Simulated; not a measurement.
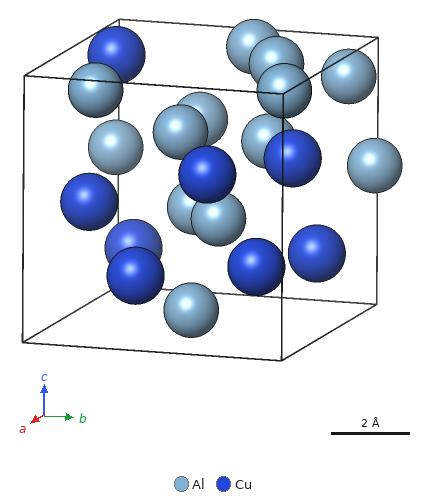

Starting frame of a dynamics run of an amorphous cell of composition Al3Cu2 (20 atoms in the cell). The picture is a spheres-only view of the simulation cell, seen slightly off an axis.

Method: DFT PBEsol, scalar-relativistic, plane waves, PAW.

The input:
```yaml
crystal:
  lattice:
    - [6.892192, -0.185464, -0.060055]
    - [-0.185464, 6.973898, 0.006784]
    - [-0.060055, 0.006784, 7.002285]
  atoms:
    - { symbol: Al, position: [0.8366954102, 0.2161844555, 0.9264513389] }
    - { symbol: Al, position: [0.0172546472, 0.9951486204, 0.5234021214] }
    - { symbol: Al, position: [0.0388880876, 0.9004603469, 0.8554331316] }
    - { symbol: Al, position: [0.5153682806, 0.5758262146, 0.4010420626] }
    - { symbol: Al, position: [0.0543743321, 0.5396946842, 0.9458780507] }
    - { symbol: Al, position: [0.497849054, 0.4208466255, 0.7115637052] }
    - { symbol: Al, position: [0.0208793113, 0.3222875698, 0.6511039512] }
    - { symbol: Al, position: [0.6934685529, 0.8921906406, 0.9397331882] }
    - { symbol: Al, position: [0.2192398164, 0.3754040917, 0.3682884509] }
    - { symbol: Al, position: [0.3539305481, 0.7368610394, 0.958768237] }
    - { symbol: Al, position: [0.5730217787, 0.4940810852, 0.0650068043] }
    - { symbol: Al, position: [0.1706987887, 0.6425502679, 0.6228923679] }
    - { symbol: Cu, position: [0.7763385344, 0.8186549852, 0.2925163767] }
    - { symbol: Cu, position: [0.0890942628, 0.0927485412, 0.168401926] }
    - { symbol: Cu, position: [0.4070560139, 0.916618721, 0.2711284945] }
    - { symbol: Cu, position: [0.8024516448, 0.6368019518, 0.6315531572] }
    - { symbol: Cu, position: [0.4273352506, 0.1463709623, 0.9662938889] }
    - { symbol: Cu, position: [0.4834244923, 0.8492114953, 0.639360315] }
    - { symbol: Cu, position: [0.8684265595, 0.3865956268, 0.2493984442] }
    - { symbol: Cu, position: [0.6767708482, 0.1359451662, 0.4685109014] }
  symmetry: { detect: false }
basis:
  ecutwfc: 320
  xc_grid: 1
kpoints:
  mp_grid: { grid: [1, 1, 1], shift: [0.25, 0.25, 0.25] }
hamiltonian:
  xc: pbesol
scf:
  occupations: { method: fermi_dirac, width: 0.1482 }
  lower_state_search: "off"
  convergence: { dr2_threshold: 1.0e-05 }
output:
  forces: true
  stress: true
md:
  timestep: 3.0
  n_steps: 24
  ensemble: nvt_langevin
  friction: 0.03
  temperature: 1720.0
  initial_velocities: maxwell_boltzmann
  seed: 51773
```

Launched with:
```bash
dft run input.yaml --threads 2 --pin off --max-ram 5120MiB --backend cpu --events-out ev --progress --plain --runs-dir out
```

Q: Predict how the run goes.

A: The mean temperature in the second half is 1611 K (standard deviation 114 K). The potential energy still changes at the end, so equilibrium isn't shown. The potential energy in the second half lies on average 54.2 meV per atom below the first frame. The mean pressure there is 1.5 GPa. In the second half of the run the atoms are, in the root-mean-square, this far from where they began (common drift taken out): Al 0.48 Å, Cu 0.26 Å. The run lasts only 72 fs, too short to tell vibration from diffusion.

Along the run (each row but the first and the last is the mean over the interval that it begins):

```
time (fs)  potential energy (meV/atom)  T (K)  p (GPa)
      0.0                          0.0   1634      0.7
      9.0                        -16.0   1438      0.6
     18.0                        -47.6   1880      0.8
     27.0                        -34.6   1872      1.8
     36.0                        -10.7   1641      2.5
     45.0                        -31.6   1546      2.1
     54.0                        -71.4   1674      1.1
     63.0                        -90.6   1594      0.5
     72.0                        -91.5   1579      0.5
```

The paths of the atoms:

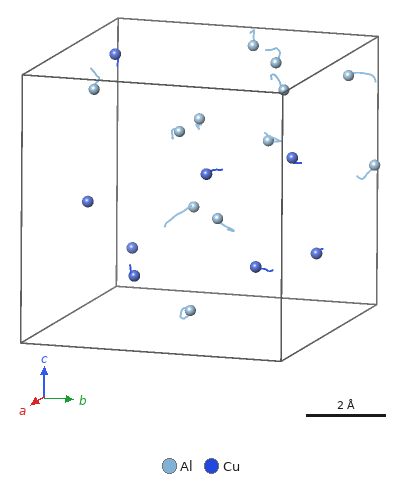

Limits of the set-up: the k-point mesh may be coarse for a cell with partly filled bands; the cutoff lies below the recommended one; the periodic images lie only 6.9 Å apart, so the values are limited by the cell's size.

The run took 96 s on 2 threads of Intel(R) Xeon(R) Processor @ 2.50GHz (Skylake/Cascade Lake), with other jobs on the host, peak memory 0.47 GiB.
